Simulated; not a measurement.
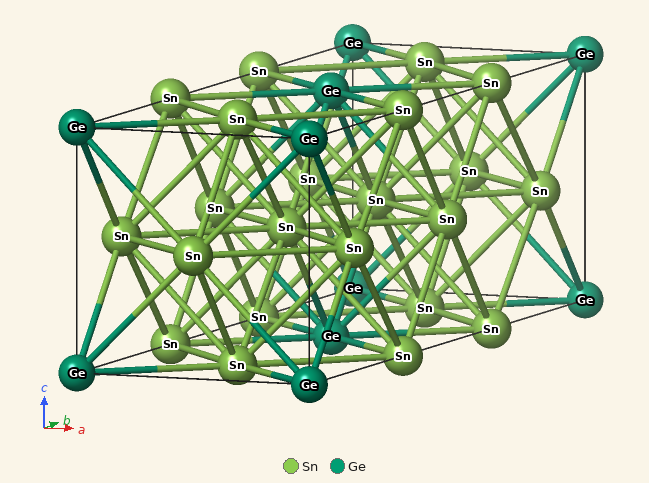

Ball-and-stick representation of a periodic structure, projected slightly off an axis. The edges of the conventional unit cell are marked. Cell: a = 4.79 Å, b = 14.08 Å, c = 4.73 Å, α = 90.00°, β = 90.00°, γ = 90.00°.

It derives from a structure type filled with these elements by a generator (whether the compound takes this form wasn't checked). Earlier steps of the study may have refined or changed the cell and positions. It was run through an electronic-structure code as a DFT input.

Explain the picture.

It has the composition Sn5Ge. Its lattice is base-centred orthorhombic, its space group Cmmm (No. 65). With Z = 2, the cell contains 10 Sn, 2 Ge. Taking every contact within bonding distance, one finds Sn 12 and Ge 12.

Method: DFT PBE, scalar-relativistic, plane waves, PAW; plane waves up to 420 eV, k-points about 0.17 Å⁻¹ apart, Gaussian smearing of 0.1 eV, no spin polarisation.

Is it conducting or gapped at this level?

No gap: in this calculation bands cross the Fermi level.

What are the atomic charges by Bader's partition?

Sn +0.04 e; Ge -0.20 e.

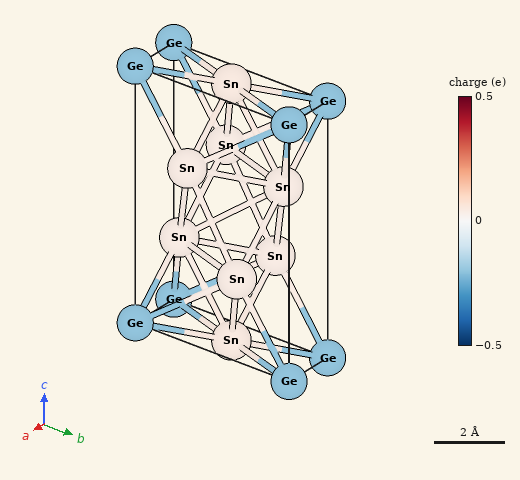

The atoms coloured by those charges. The run's cell of 6 atoms is drawn in a reduced setting, so axes and origin can differ from the first picture.

Has the structure come to rest?

Yes. All forces vanish to within 0.01 eV/Å. The pressure is 0.0 GPa, close to zero.

The PBE single point behind this (6 atoms in its input) needed 7.9 min of wall time on one thread of Intel Xeon at 2.5 GHz (Skylake/Cascade Lake), with a peak memory of 1.3 GiB. Launch command: `dft run input.yaml --threads 1 --pin off --max-ram 2560MiB --backend cpu --events-out ev --progress --plain --runs-dir out`. The host was shared, and the program was a development build.
